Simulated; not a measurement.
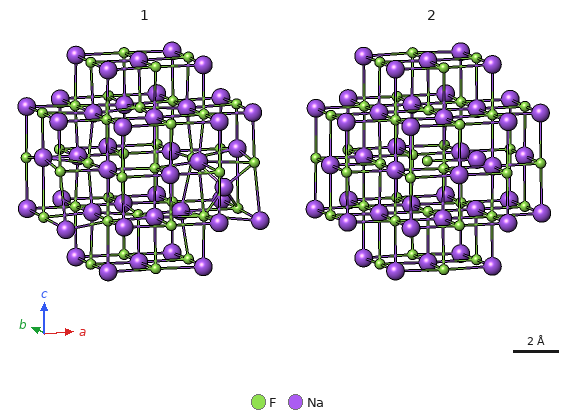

Two geometries of a defect cell of composition F₃₂Na₃₂, drawn at one scale. One is the start of a relaxation, the other its converged end. A ball-and-stick model of the atoms within 5.8 Å of the atom that moves most (axes of the cell of the calculation (origin shifted)), seen slightly off an axis.

The calculation used an electronic-structure code, DFT, PBEsol, PAW, plane waves. Set-up: plane-wave cutoff 420 eV; k-point mesh 1 × 1 × 1; mesh shifted by (0.25, 0.25, 0.25); no spin polarisation; atoms relaxed in a fixed cell; force threshold 0.03 eV/Å; at most 80 steps.

> Which one is relaxed?

Structure 1 is the relaxed one. The largest move is that of an F atom, 2.49 Å along +a. By element the largest moves are F 2.49 Å, Na 2.06 Å. The lattice vectors keep their values. Some distances before and after: F–Na 4.629 → 2.270 Å, Na–Na 2.327 → 3.975 Å, Na–Na 3.987 → 2.354 Å, Na–Na 2.353 → 3.975 Å. New near contacts form: F–Na (3.22 → 2.03 Å), F–Na (3.22 → 2.05 Å), F–Na (3.26 → 2.03 Å), F–Na (3.27 → 2.32 Å). Among the angles between lasting bonds that change: Na–F–Na 88.2° → 102.3°, F–Na–F 91.3° → 105.3°, F–Na–F 89.6° → 103.1°. The energy falls by 8.553 eV per cell of the calculation in 17 geometry steps. The largest force component goes from 3.1 to 0.006 eV/Å. The run took 2.2 min on 7 threads of Arm Neoverse-V2, peak memory 1.7 GiB.
